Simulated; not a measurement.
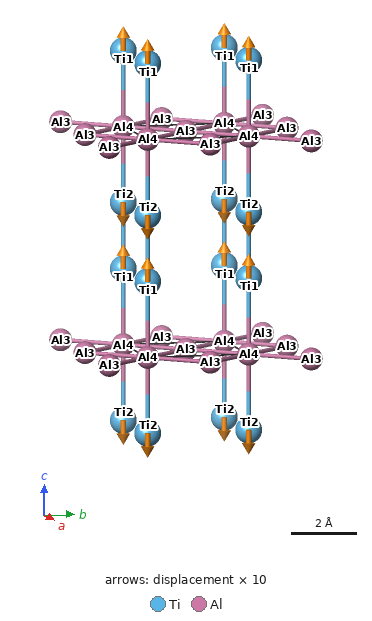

This is a relaxation of a crystal of TiAl (a generated structure, set up in Cmmm) (coarse preliminary run). The starting structure is drawn; orange arrows show the displacements (the part carried along by the change of the cell is left out), magnified 10 times.

The picture is a ball-and-stick view of the cell of the calculation, seen slightly off an axis.

Level of theory: DFT PBE, scalar-relativistic, plane waves, PAW.

Input
```yaml
crystal:
  lattice:
    - [2.26848591, -2.29414538, 0.0]
    - [2.26848591, 2.29414538, 0.0]
    - [0.0, 0.0, 6.8075546]
  atoms:
    - { symbol: Ti, position: [0.0, 0.0, 0.34770575] }
    - { symbol: Ti, position: [0.0, 0.0, 0.65229425] }
    - { symbol: Al, position: [0.5, 0.5, 0.0] }
    - { symbol: Al, position: [0.0, 0.0, 0.0] }
basis:
  ecutwfc: 420
kpoints:
  mp_grid: { grid: [6, 6, 4] }
hamiltonian:
  xc: pbe
scf:
  occupations: { method: gaussian, width: 0.1 }
  lower_state_search: "off"
output:
  forces: true
  stress: true
  eigenvalues: true
relax:
  adjacent_minimum: "off"
  f_tol: 0.04
  max_steps: 70
  cell: { stress_tol: 0.4 }
```

Command:
```bash
dft run input.yaml --threads 1 --pin off --max-ram 2560MiB --backend cpu --events-out ev --progress --plain --runs-dir out
```

What did the optimiser do to the structure, and how much energy did it gain?

Over 6 accepted moves (9 points after the start) the energy falls by 244 meV per atom. The largest force component goes from 0.33 to 0.0027 eV/Å. Pressure: 18.51 GPa at the start and 0.04 GPa at the end. The line search rejected the trial step at point 4 of the run, counted from 0. At 2 points the geometry stayed and the basis and grid were re-selected for the new cell (energy shift of 4.7 meV per atom at most each time). The largest moves relative to the cell, 0.077 Å, are those of Ti1 and Ti2. Ti1 goes along +c. Al stays in place. Cell: a = b 3.226 → 3.558 Å (+10.3 %), c 6.808 → 7.035 Å (+3.3 %), γ 90.6° → 90.0°. Volume +25.7 %. Some distances before and after: Al3–Al4 2.268 → 2.516 Å, Al3–Al4 (another image) 2.294 → 2.517 Å, Ti1–Al4 2.367 → 2.523 Å, Ti1–Ti2 2.074 → 1.989 Å. The space group (tolerance 0.01 Å) goes from Cmmm (No. 65) to P4/mmm (No. 123).

The PBE cell relaxation behind this (4 atoms in its input) needed 60 s on one thread of Intel Xeon at 2.7 GHz, with a peak memory of 0.4 GiB. The host was shared, and the program was a development build.
